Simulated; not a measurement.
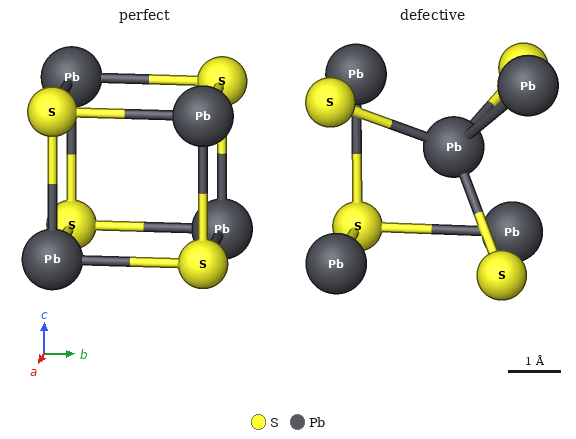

Left: perfect PbS. Right: the same region with one point defect, after relaxing the atoms in a supercell of 64 sites. Style: ball-and-stick. Shown: the atoms within 3.3 Å of one point, from a free direction.

Theory: DFT, PBEsol, PAW, plane waves. Set-up: plane-wave cutoff 420 eV; k-point mesh 1 × 1 × 1; mesh shifted by (0.25, 0.25, 0.25); no spin polarisation. Fermi-Dirac smearing of 0.01 eV. The axes drawn are those of the host's conventional cell.

Which defect is it?

Answer. An extra lead atom is put between the host's atoms (an interstitial).

The charge state of the cell is 0.

What does the relaxation do around it?

Answer. The Pb atom starts at a place that has, in the undisturbed host, about 4 Pb at 2.55 to 2.56 Å, 4 S at 2.55 to 2.56 Å around it and ends with 3 S at 2.74 Å, 4 Pb at 2.90 to 3.22 Å. Of the host's atoms, a lead atom moves furthest from its site, by 1.44 Å. The Pb atom itself moves about 1.09 Å from where it was put, the exact value depending on how a shift of the host is counted.

Cost: the PBEsol relaxation behind this (65 atoms in its input) took 7.5 s on one NVIDIA GB200 GPU, with 8 threads of Arm Neoverse V2. The machine was shared with other jobs. The program was a development build.
